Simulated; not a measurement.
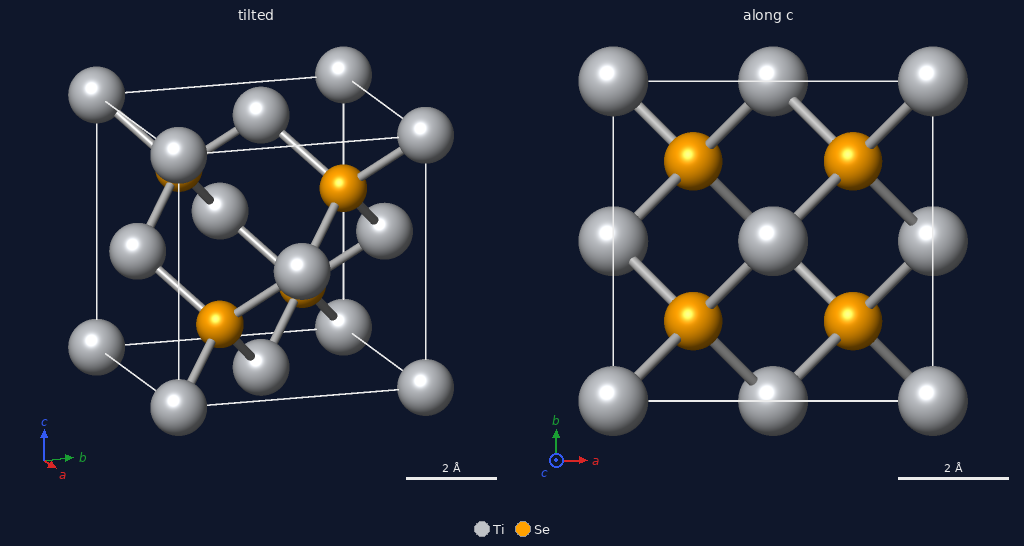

Shown here is a ball-and-stick view of the crystal, taken slightly off an axis and along the c axis. The lines enclose the conventional unit cell; boundary atoms appear with their images.

TiSe, zinc blende (sphalerite type), space group F-43m (No. 216), a = 5.815 Å, b = 5.815 Å, c = 5.815 Å, α = 90.00°, β = 90.00°, γ = 90.00°. It goes back to a structure type filled with these elements by a generator (whether the compound takes this form wasn't checked). Earlier steps of the study, as a rule a relaxation of our own, may have changed the cell and positions, so they can lie some per cent off the listed ones. The program was used for an electronic-structure calculation on it.

This one geometry was computed with an electronic-structure code (DFT, plane waves, PAW) at five levels of theory: PBE with spin-orbit coupling, PBE, PBEsol, r2SCAN and LDA.

Which level gives the highest pressure at this volume, and what does that say about its equilibrium volume?

Highest: r2SCAN (2.8 GPa), which points to the largest equilibrium volume. Lowest, with the smallest volume: LDA (-6.1 GPa). Levels within 0.5 GPa of each other can't be told apart.

How does the band gap change with the level of theory?

All levels give a metal.

Collect the results in a table.

| level | cutoff (eV) | k-mesh of the run's cell | gap (eV) | pressure (GPa) | absolute moment (μB/atom) |
| --- | --- | --- | --- | --- | --- |
| PBE with spin-orbit coupling | 420 | 10×10×10 | metal | 0.1 | 0.74 |
| PBE | 420 | 10×10×10 | metal | 0.1 | 0.74 |
| PBEsol | 420 | 10×10×10 | metal | -3.1 | 0.69 |
| r2SCAN | 500 | 10×10×10 | metal | 2.8 | 1.07 |
| LDA | 420 | 10×10×10 | metal | -6.1 | 0.51 |

Gaps are taken on the k-mesh, the band path or extra points of each run.

Wall times with 2 atoms in the input: LDA single point, 5.6 s; PBEsol single point, 6.3 s; PBE single point, 17 s; r2SCAN single point, 19 s; PBE single point with spin-orbit coupling, 70 s. They ran on 2 threads of Arm Neoverse V2. Launch command: `dft run input.yaml --threads 2 --pin off --max-ram 2662MiB --backend cpu --events-out ev --progress --plain --runs-dir out`. Each time covers all that its run computed. The hosts were shared with other jobs. The program was a development build.
